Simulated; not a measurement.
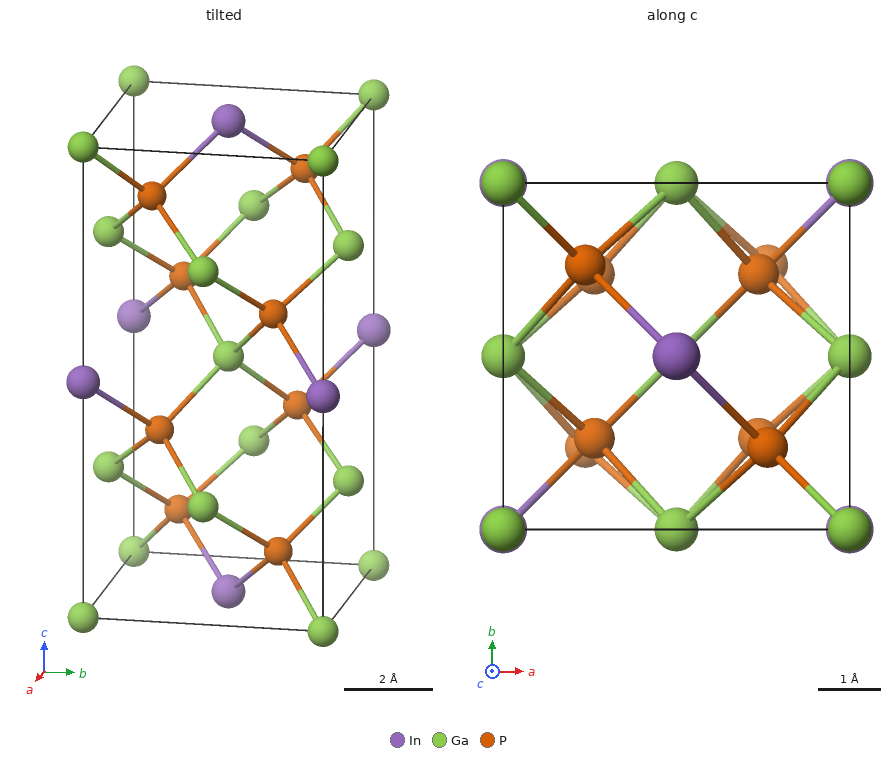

The crystal in a ball-and-stick representation, seen slightly off an axis and along the c axis. The frame is the conventional unit cell; atoms at its boundary are shown with their periodic copies. Cell: a = 5.62 Å, b = 5.62 Å, c = 11.22 Å, α = 90.00°, β = 90.00°, γ = 90.00°.

The cell started as a structure type filled with these elements by a generator (whether the compound takes this form wasn't checked). Earlier steps of the study, as a rule a relaxation of our own, may have changed the cell and positions, so they can lie some per cent off the listed ones. The program was used for an electronic-structure calculation on it.

Question: Describe the crystal.

Answer: Composition: InGa3P4. The symmetry is that of I-42m (No. 121), on a body-centred tetragonal lattice. One cell contains 2 In, 6 Ga, 8 P, 16 atoms in all. Each In atom has four P in a tetrahedral arrangement at about 2.6 Å around it. About every Ga there are four P in a tetrahedral arrangement at about 2.4 Å. Each P has three Ga and one In in a distorted tetrahedral arrangement (about 2.4 Å to Ga, 2.6 Å to In). The bonds build a three-dimensional framework.

Setup: unnamed code, DFT PBE, scalar-relativistic, plane waves, PAW; wavefunction cutoff 420 eV, k-points about 0.20 Å⁻¹ apart, Gaussian smearing of 0.02 eV, no spin polarisation.

Question: Classify it as metallic or gapped, with the value.

Answer: A semiconductor at this level, with a gap of 1.16 eV, direct.

Question: List the Bader charges.

Answer: In +0.87 e; Ga +0.84 e; P -0.85 e.

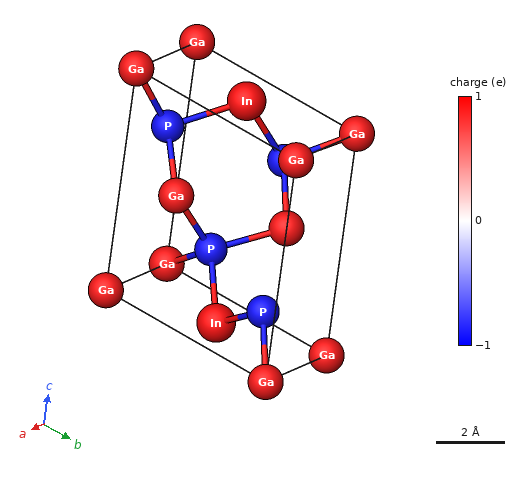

The atoms coloured by those charges. The run's cell of 8 atoms is drawn in a reduced setting, so axes and origin can differ from the first picture.

Question: Is this the optimised geometry for these settings?

Answer: Yes. The largest force is 0.01 eV/Å. The pressure is 0.0 GPa, close to zero.

The PBE single point behind this (8 atoms in its input) needed 11 min of wall time on one thread of Intel Xeon at 2.5 GHz (Skylake/Cascade Lake), with a peak memory of 1.2 GiB. Launch command: `dft run input.yaml --threads 1 --pin off --max-ram 2560MiB --backend cpu --events-out ev --progress --plain --runs-dir out`. The host was shared with other jobs. The program was a development build.
